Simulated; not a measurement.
A series of calculations on Be$_{32}$Se$_{31}$Cl

### Relaxation

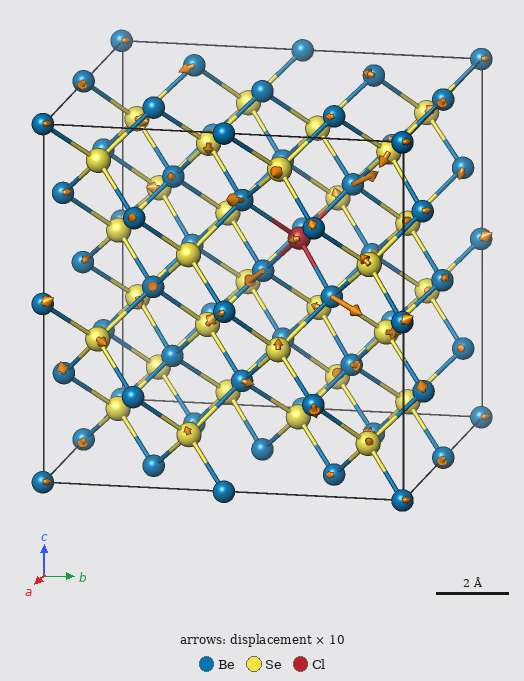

This is a relaxation of a defect cell of composition Be32Se31Cl (cell charge +1). The starting structure is drawn; orange arrows show the displacements, magnified 10 times.

Style: ball-and-stick. Shown: the cell of the calculation, slightly off an axis.

The calculation used DFT, PBEsol, PAW, plane waves. (plane-wave cutoff 420 eV; k-point mesh 1 × 1 × 1; mesh shifted by (0.25, 0.25, 0.25); no spin polarisation; atoms relaxed in a fixed cell; force threshold 0.03 eV/Å; at most 80 steps)

### Atoms of which element are displaced furthest, and by how much?

Beryllium: up to 0.12 Å, against 0.06 Å for selenium.

### Describe the change and its energy.

After 3 geometry steps the energy has fallen by 0.434 eV per cell of the calculation. Largest force component: 0.67 eV/Å at the start, 0.026 eV/Å at the end. A Be atom moves most: 0.12 Å along [2 3 −1]. Largest moves by element: Be 0.12 Å, Se 0.06 Å, Cl 0.03 Å. The cell doesn't change. Near-neighbour distances that change, for instance: Be–Cl 2.204 → 2.324 Å, Be–Cl 2.253 → 2.331 Å, Be–Se 2.270 → 2.192 Å, Be–Se 2.154 → 2.221 Å. Among the angles between lasting bonds that change: Se–Be–Cl 112.2° → 106.6°, Be–Se–Be 111.1° → 106.5°, Se–Be–Se 107.7° → 112.1°. The run took 3.4 s on 1 × NVIDIA GB200 with 8 threads of Arm Neoverse-V2, peak memory 1.9 GiB.

Limits of the set-up: the cell is charged, on a uniform background, and energies carry no finite-size correction.

### Relaxation

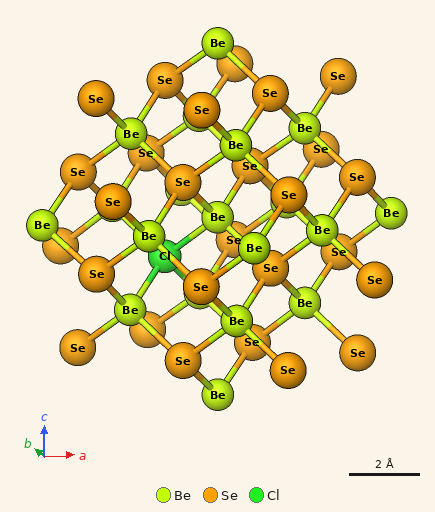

Starting structure of a defect cell of composition Be₃₂Se₃₁Cl (cell charge −1). The picture is a ball-and-stick view of the atoms within 5.8 Å of the atom that moves most (axes of the cell of the calculation (origin shifted)), seen slightly off an axis.

Method: DFT, PBEsol, PAW, plane waves.

Settings: plane-wave cutoff 420 eV; k-point mesh 1 × 1 × 1; mesh shifted by (0.25, 0.25, 0.25); no spin polarisation; atoms relaxed in a fixed cell; force threshold 0.03 eV/Å; at most 80 steps.

```
CELL_PARAMETERS angstrom
10.25764 0.00000 0.00000
0.00000 10.25764 0.00000
0.00000 0.00000 10.25764
ATOMIC_POSITIONS crystal
Be 0.00088 0.99740 0.99989
Be 0.99822 0.99631 0.49697
Be 0.00005 0.50062 0.99881
Be 0.00052 0.50177 0.50136
Be 0.50093 0.00119 0.00332
Be 0.50205 0.99930 0.49871
Be 0.50166 0.49856 0.00104
Be 0.49919 0.49996 0.49937
Be 0.24807 0.25367 0.00187
Be 0.25149 0.24906 0.50103
Be 0.25076 0.75366 0.99962
Be 0.25127 0.74844 0.50029
Be 0.75035 0.25072 0.00060
Be 0.75260 0.24963 0.50047
Be 0.74929 0.75212 0.00143
Be 0.75049 0.74596 0.49778
Be 0.24783 0.00117 0.24919
Be 0.24854 0.00089 0.75390
Be 0.24961 0.50067 0.25146
Be 0.24751 0.49958 0.74853
Be 0.74852 0.00056 0.24608
Be 0.75007 0.99841 0.74936
Be 0.74969 0.49623 0.24986
Be 0.74923 0.49690 0.75466
Be 0.99851 0.24776 0.24995
Be 0.99776 0.25064 0.74955
Be 0.00180 0.74971 0.25400
Be 0.99986 0.75041 0.74707
Be 0.50068 0.24807 0.24888
Be 0.50142 0.25081 0.75024
Be 0.50288 0.74683 0.25011
Be 0.50121 0.75004 0.75389
Se 0.12455 0.12657 0.12412
Se 0.12256 0.12827 0.62454
Se 0.12165 0.62367 0.12197
Se 0.12418 0.62592 0.62206
Se 0.62647 0.12463 0.12547
Se 0.62494 0.12585 0.62305
Se 0.62553 0.62558 0.12735
Se 0.37544 0.37539 0.12583
Se 0.37683 0.37500 0.62584
Se 0.37425 0.87484 0.12367
Se 0.37817 0.87568 0.62306
Se 0.87521 0.37617 0.12288
Se 0.87586 0.37497 0.62550
Se 0.87742 0.87478 0.12440
Se 0.87623 0.87752 0.62371
Se 0.37376 0.12373 0.37826
Se 0.37128 0.12094 0.87482
Se 0.37560 0.62809 0.37486
Se 0.37660 0.62467 0.87526
Se 0.87325 0.12206 0.37659
Se 0.87594 0.12447 0.87596
Se 0.87568 0.62445 0.37283
Se 0.86930 0.62696 0.87548
Se 0.12558 0.37612 0.37572
Se 0.12497 0.37727 0.87503
Se 0.12758 0.87464 0.37593
Se 0.12468 0.87252 0.87279
Se 0.62463 0.37272 0.37193
Se 0.62460 0.37580 0.87818
Se 0.62672 0.87083 0.37684
Se 0.62373 0.87680 0.87881
Cl 0.62487 0.62798 0.62605
```

Where does the relaxation end?

Answer. Over 17 geometry steps the energy falls by 1.172 eV per cell of the calculation. Largest force component: 0.72 eV/Å at the start, 0.011 eV/Å at the end. The atom that moves furthest is Be24 (0.88 Å along [1 −1 1]). By element the largest moves are Be 0.88 Å, Cl 0.16 Å, Se 0.13 Å. The cell stays as it was. Among the contacts that change: Be24–Cl64 2.275 → 3.308 Å, Be26–Se34 2.204 → 2.988 Å, Be13–Se37 2.220 → 2.987 Å, Be3–Se35 2.178 → 2.928 Å. Near contacts open, among them: Be13–Se37 (2.22 → 2.99 Å), Be24–Cl64 (2.27 → 3.31 Å), Be26–Se34 (2.20 → 2.99 Å), Be3–Se35 (2.18 → 2.93 Å). Bond angles that change, for instance: Be13–Se61–Be24 108.5° → 61.7°, Be24–Se45–Be26 108.2° → 61.7°, Be3–Se55–Be24 107.5° → 62.6°.

After the run, drawn alike:

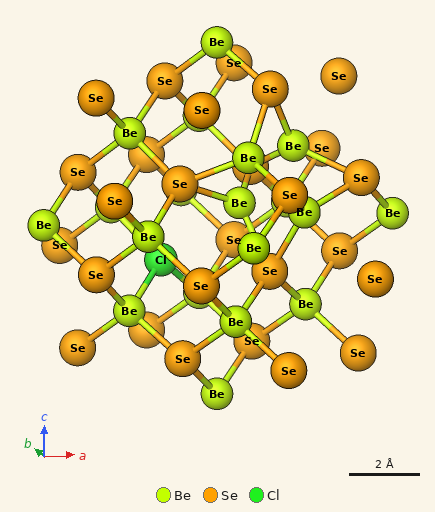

Limits of the set-up: the cell is charged, on a uniform background, and energies carry no finite-size correction.

### Defect

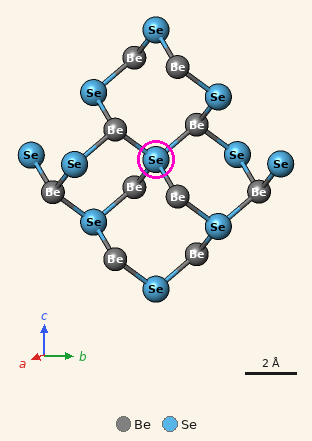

Perfect BeSe. A ball-and-stick model of the atoms within 5.4 Å of one point, in a slice 4.2 Å thick across the line of sight, seen slightly off an axis.

Theory: DFT, PBEsol, PAW, plane waves. Settings: plane-wave cutoff 420 eV; k-point mesh 1 × 1 × 1; mesh shifted by (0.25, 0.25, 0.25); no spin polarisation. Fermi-Dirac smearing of 0.01 eV. A uniform background neutralises the charged cell. The axes drawn are those of the host's conventional cell.

A selenium atom is replaced by chlorine at the ringed place, in charge state −1. The supercell has 64 sites, and the atoms are relaxed at the host's cell.

Question: How do the neighbours respond?

Answer: In the host the Se atom has 4 Be at 2.22 Å; the Cl atom ends with 3 Be at 2.20 to 2.21 Å. Of the host's atoms, a beryllium atom moves furthest from its site, by 0.92 Å. The Cl atom itself moves about 0.17 Å from where it was put, the exact value depending on how a shift of the host is counted.

The relaxed defect, seen from the same direction:

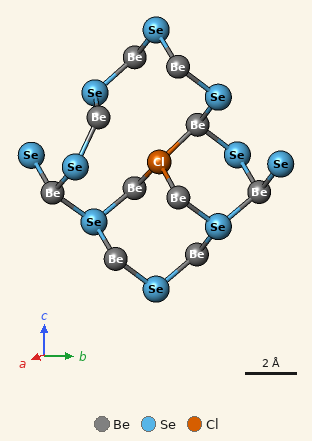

Limits of the set-up: the cell is charged, on a uniform background, and energies carry no finite-size correction.
